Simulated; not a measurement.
The compound is InSe (space group R-3m, No. 166), taken as the end point of a relaxation with DFT PBE, scalar-relativistic, plane waves, PAW; the starting structure was generated, so it need not be a known form of this composition.

```cif
data_structure
_symmetry_space_group_name_H-M 'R-3m:H'
_symmetry_Int_Tables_number 166
_cell_length_a 4.1276
_cell_length_b 4.1276
_cell_length_c 21.9347
_cell_angle_alpha 90.000
_cell_angle_beta 90.000
_cell_angle_gamma 120.000
_cell_volume 323.64
loop_
_atom_site_label
_atom_site_type_symbol
_atom_site_symmetry_multiplicity
_atom_site_Wyckoff_symbol
_atom_site_fract_x
_atom_site_fract_y
_atom_site_fract_z
_atom_site_occupancy
In1 In 3 b 0.33333 0.66667 0.16667 1
In2 In 3 a 0.00000 0.00000 0.00000 1
Se1 Se 6 c 0.66667 0.33333 0.09578 1
```

Describe the stacking along c, with columns A (0, 0), B (1/3, 2/3), C (2/3, 1/3) of the hexagonal mesh.

In(A) – Se(C) – In(B) – Se(A) – In(C) – Se(B) – In(A) – Se(C) – In(B) – Se(A) – In(C) – Se(B) (twelve layers in 21.93 Å).

Se layers alone: CABCAB, the cubic close-packed type.

In: six octahedral sites in each hexagonal cell.

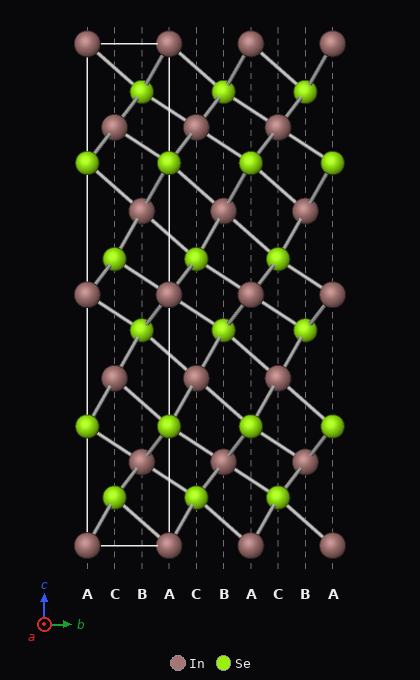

Projection along an edge of the hexagonal mesh, stacking direction c upwards. The dashed lines mark the three columns A (0, 0), B (1/3, 2/3) and C (2/3, 1/3). The sequence starts with the first layer at or above the cell's origin.

The PBE cell relaxation behind this (4 atoms in its input) took 83 s on one thread of AMD EPYC 9R14 (Zen 4), with a peak memory of 0.84 GiB. Launch command: `dft run input.yaml --threads 1 --pin off --max-ram 2048MiB --backend cpu --events-out ev --progress --plain --runs-dir out`. The host was shared with other jobs. The program was a development build.
